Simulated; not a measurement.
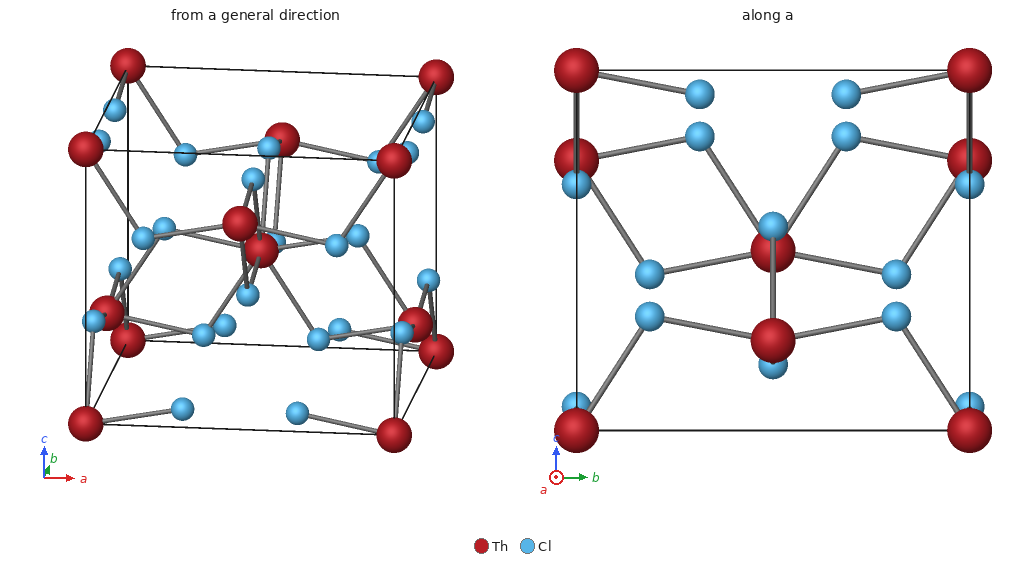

Crystal structure, ball-and-stick style, seen from a general direction and along the a axis. One conventional unit cell is framed, with atoms on its boundary repeated.

> Read off the composition.

ThCl4. The cell holds 4 Th, 16 Cl, counting shared atoms by their share.

> Which Bravais lattice does it have?

Body-centred tetragonal.

> Space group?

I4_1/amd (No. 141), with Th on 4a and Cl on 16h.

> How many neighbours does Th have, and of what kind?

Eight Cl.

Starting structure: a structure type known for this compound. The geometry comes from a coarse first relaxation with the program, DFT PBE, scalar-relativistic, plane waves, PAW.

The PBE fixed-volume relaxation behind this (10 atoms in its input) took 8.1 s of wall time on 8 threads of Arm Neoverse V1, with a peak memory of 1.1 GiB. The host was shared, and the program was a development build.
